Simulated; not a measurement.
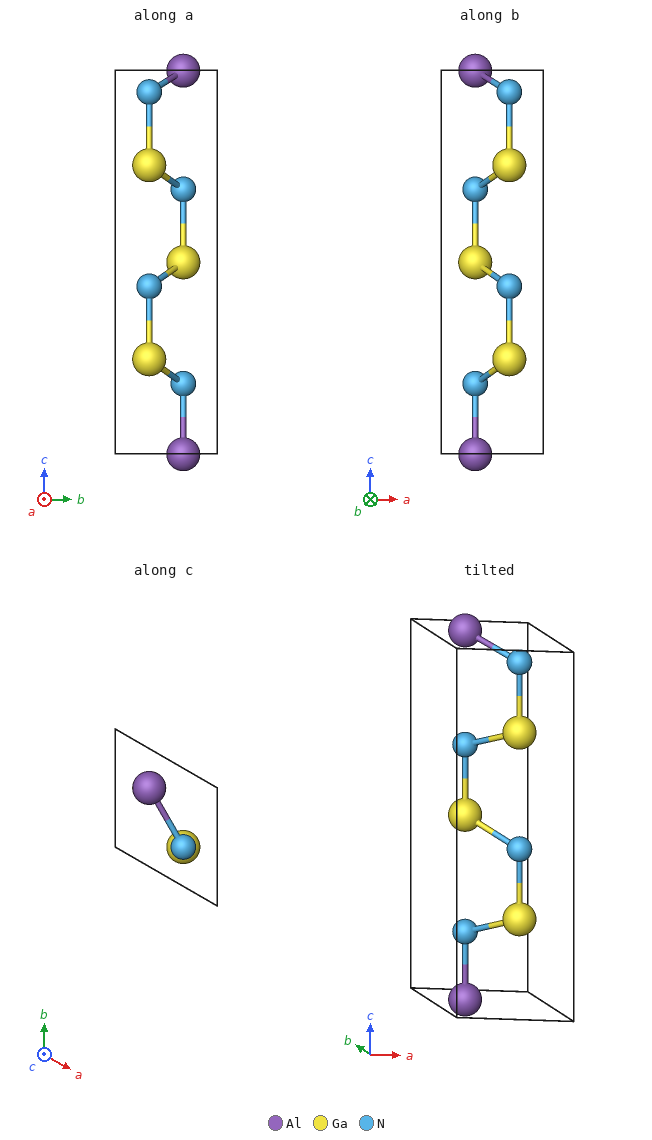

Shown here is a ball-and-stick view of the crystal, taken along the a axis, along the b axis, along the c axis and slightly off an axis. One conventional unit cell is outlined, and atoms on its boundary appear in each equivalent place.

Lattice parameters: a = 3.1633 Å, b = 3.1633 Å, c = 10.2778 Å, α = 90.000°, β = 90.000°, γ = 120.000°.

Q: Record the structure as a CIF in P1 with every atom of the cell, with free fractional coordinates to two decimals.

A:
```cif
data_structure
_symmetry_space_group_name_H-M 'P 1'
_symmetry_Int_Tables_number 1
_cell_length_a 3.1633
_cell_length_b 3.1633
_cell_length_c 10.2778
_cell_angle_alpha 90.000
_cell_angle_beta 90.000
_cell_angle_gamma 120.000
_cell_volume 89.07
loop_
_atom_site_label
_atom_site_type_symbol
_atom_site_fract_x
_atom_site_fract_y
_atom_site_fract_z
_atom_site_occupancy
Al1 Al 0.3333 0.6667 0.00 1
Ga1 Ga 0.3333 0.6667 0.50 1
Ga2 Ga 0.6667 0.3333 0.25 1
Ga3 Ga 0.6667 0.3333 0.75 1
N1 N 0.3333 0.6667 0.18 1
N2 N 0.3333 0.6667 0.69 1
N3 N 0.6667 0.3333 0.44 1
N4 N 0.6667 0.3333 0.94 1
```

The starting point was a structure type filled with these elements by a generator (whether the compound takes this form wasn't checked). The structure drawn was relaxed with DFT, r2SCAN, plane waves, PAW.
